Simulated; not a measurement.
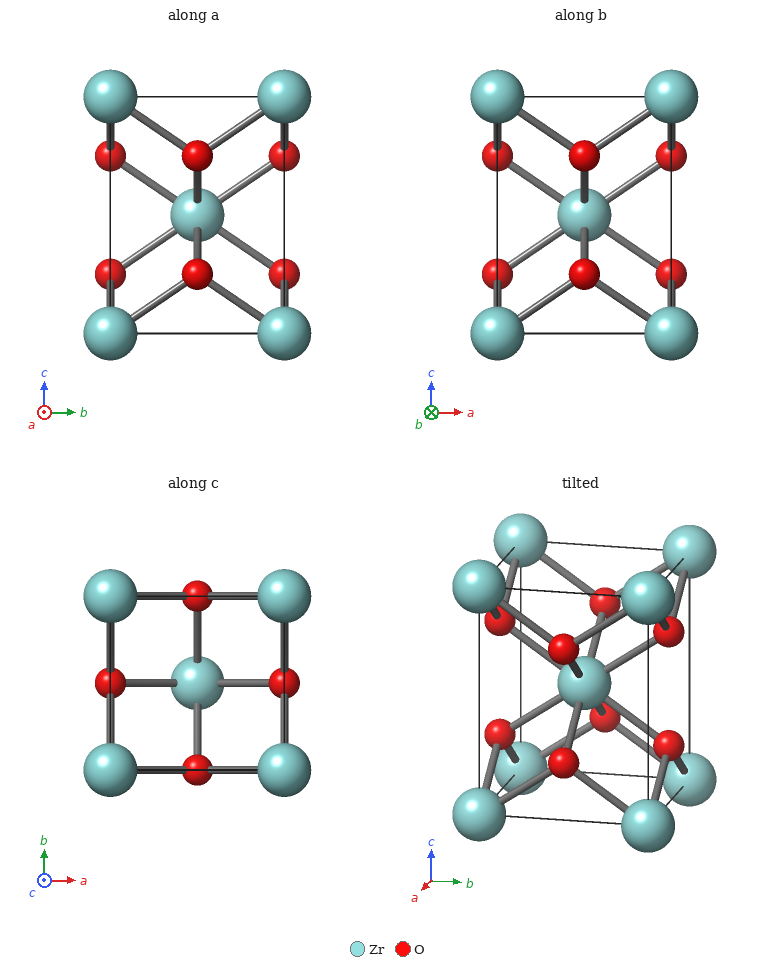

An orthographic ball-and-stick view of the structure, along the a axis, along the b axis, along the c axis and slightly off an axis. The box is the conventional unit cell; atoms on or close to its faces, edges and corners are drawn wherever they repeat.

Lattice parameters: a = 3.7013 Å, b = 3.7013 Å, c = 5.0408 Å, α = 90.000°, β = 90.000°, γ = 90.000°.

Transcribe the picture into a CIF with its space group and independent sites.

Answer.
```cif
data_structure
_symmetry_space_group_name_H-M 'I 4/m m m'
_symmetry_Int_Tables_number 139
_cell_length_a 3.7013
_cell_length_b 3.7013
_cell_length_c 5.0408
_cell_angle_alpha 90.000
_cell_angle_beta 90.000
_cell_angle_gamma 90.000
_cell_volume 69.06
loop_
_atom_site_label
_atom_site_type_symbol
_atom_site_symmetry_multiplicity
_atom_site_Wyckoff_symbol
_atom_site_fract_x
_atom_site_fract_y
_atom_site_fract_z
_atom_site_occupancy
Zr1 Zr 2 a 0.0000 0.0000 0.0000 1
O1 O 4 d 0.5000 0.0000 0.7500 1
```

Starting structure: a structure type filled with these elements by a generator (whether the compound takes this form wasn't checked). The cell was then strained or its atoms displaced on purpose. It was the input of a calculation with the program.

At this level of theory the cell isn't at rest (stretched, at -14 GPa), so its distances can differ from those at equilibrium, the more so the softer the solid.

The HSE06 single point behind this (3 atoms in its input) took 28 s of wall time on 4 threads (processor not recorded). The program was a development build.
